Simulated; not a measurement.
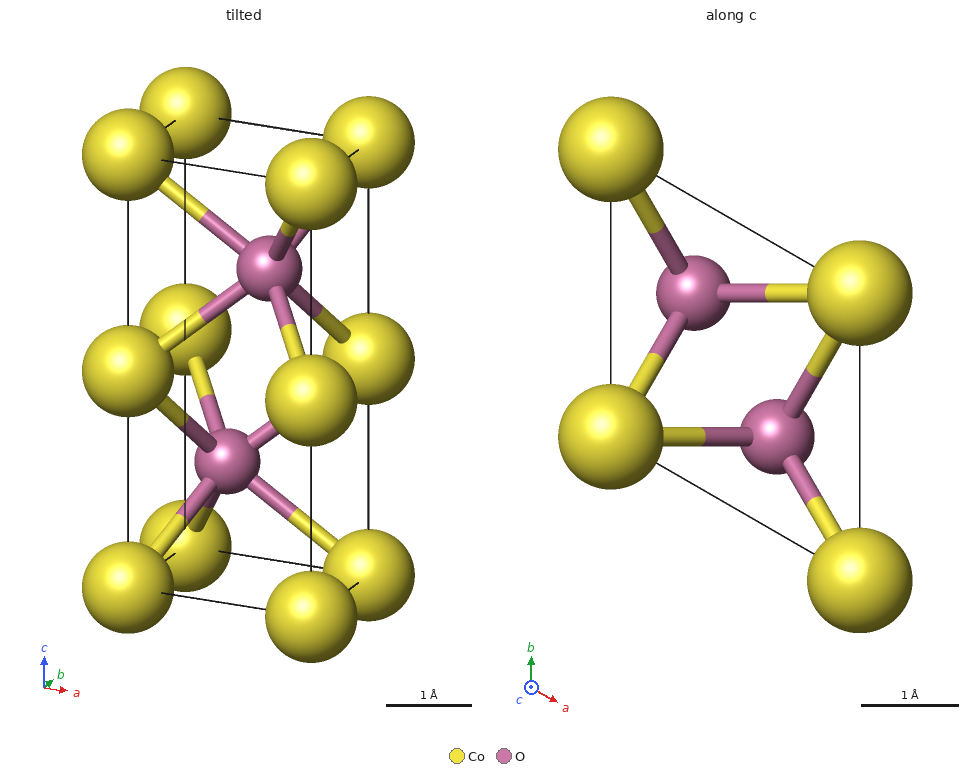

The image is a ball-and-stick drawing of a crystal, viewed slightly off an axis and along the c axis. The conventional unit cell is outlined; an atom on or near a face, edge or corner is repeated at each equivalent position. Cell: a = 2.98 Å, b = 2.98 Å, c = 5.21 Å, α = 90.00°, β = 90.00°, γ = 120.00°.

The structure was taken from a structure type filled with these elements by a generator (whether the compound takes this form wasn't checked). Earlier steps of the study, as a rule a relaxation of our own, may have changed the cell and positions, so they can lie some per cent off the listed ones. An electronic-structure calculation with the program was run on it.

Q: In words:

A: The structure is one of CoO. The structure has P6_3/mmc (No. 194) symmetry and a primitive hexagonal lattice. Among the common structure types it is nickel arsenide (NiAs) type. Counting shared atoms by their share gives 2 Co, 2 O, or 4 atoms. Each Co is bonded to six O in an octahedral arrangement at about 2.2 Å. O is surrounded by six Co in a distorted trigonal prismatic arrangement at about 2.2 Å. Some metal-metal contacts may not be counted. The bonds build a three-dimensional framework.

Calculation details: DFT PBE+U, scalar-relativistic, plane waves, PAW; plane waves up to 420 eV, k-points about 0.20 Å⁻¹ apart, Gaussian smearing of 0.05 eV, U_eff = 3.30 eV on Co d, collinear spins.

Q: Which atoms carry magnetic moments in this run, and how do they order?

A: The state reached is antiferromagnetic. Sizes: Co 2.5 μB; net moment 0.0 μB in the run's cell of 8 atoms.

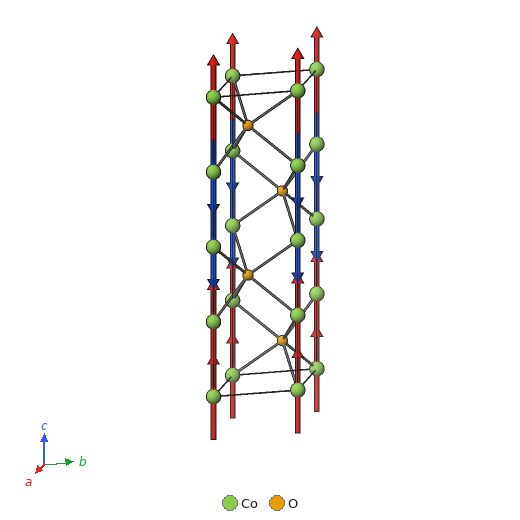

Site moments above 0.25 μB as arrows, small induced ones on non-metal atoms left out (red along the largest or up, blue against, purple across). The run's cell of 8 atoms is drawn, so axes and origin can differ from the first picture.

Q: How large a gap does the method give, if there is one?

A: A semiconductor at this level, with a gap of 1.23 eV on the k-mesh.

Q: Is this an equilibrium geometry for the method given?

A: No. The largest force is 0.25 eV/Å, on Co. The pressure is 1.2 GPa, so the cell would expand. The stress isn't hydrostatic: its largest component is 2.5 GPa in size.

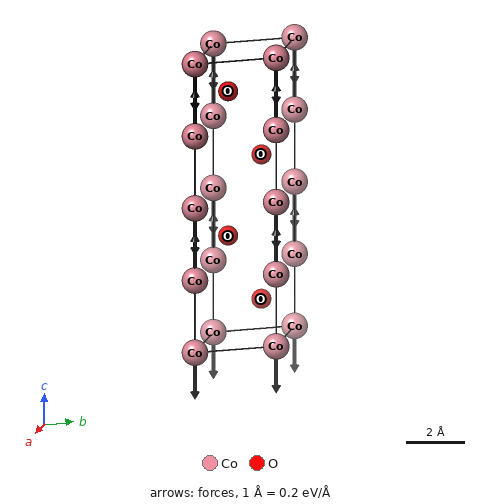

The forces as arrows. The run's cell of 8 atoms is drawn, so axes and origin can differ from the first picture.

The PBE+U single point behind this (8 atoms in its input) needed 31 s of wall time on 2 threads of Arm Neoverse V1, with a peak memory of 0.6 GiB. Command: `dft run input.yaml --threads 2 --pin off --max-ram 2662MiB --backend cpu --events-out ev --progress --plain --runs-dir out`. The host was shared with other jobs. The program was a development build.
